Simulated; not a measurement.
System: HO₂, space group Fm-3m (No. 225) (one of a set of cubic test structures, which need not be the stable phase).

Method: equation of state of a cubic crystal from periodic Kohn-Sham density functional theory without spin, third-order Birch-Murnaghan fit to the free energies; pressure corrected for the finite basis (development build). Level: r2SCAN.

- structure type: fluorite
- atoms in cell: 3
- space group number: 225
- lattice centring: face-centred primitive
- k mesh: 14×14×14
- occupation method: Fermi–Dirac
- occupation width: 0.1 eV
- wave cutoff: 500 eV
- datasets: soft-1 PAW
- density tolerance: 1e−07 eV
- bands: 11
- density cutoff ratio: 4
- search for lower states: default

Describe the result: the energy above the lowest point against volume. The volume takes the values 5.8588, 6.0498, 6.2409, 6.4319, 6.6230 Å³/atom.

A third-order Birch–Murnaghan fit gives V0 = 6.21 Å³/atom, B0 = 176 GPa and B′ = 4.3. The energy above the lowest point is 12.0 meV/atom at volume 5.8588 Å³/atom and 13.3 meV/atom at 6.6230 Å³/atom; the lowest computed point is at volume 6.2409 Å³/atom (0.0 meV/atom), and no other minimum shows among the points.

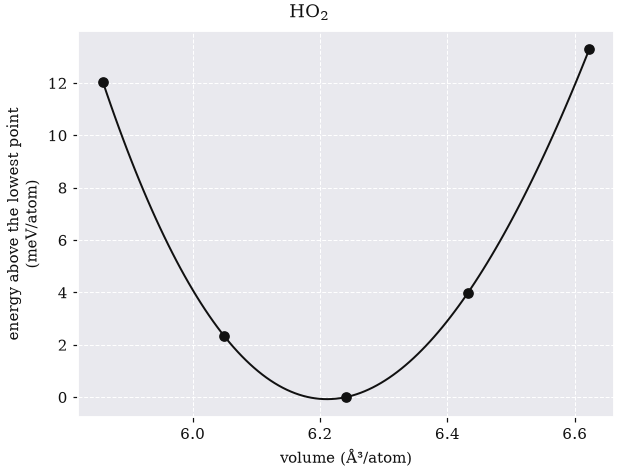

Keep in mind: cubic model structure, not the ambient form.
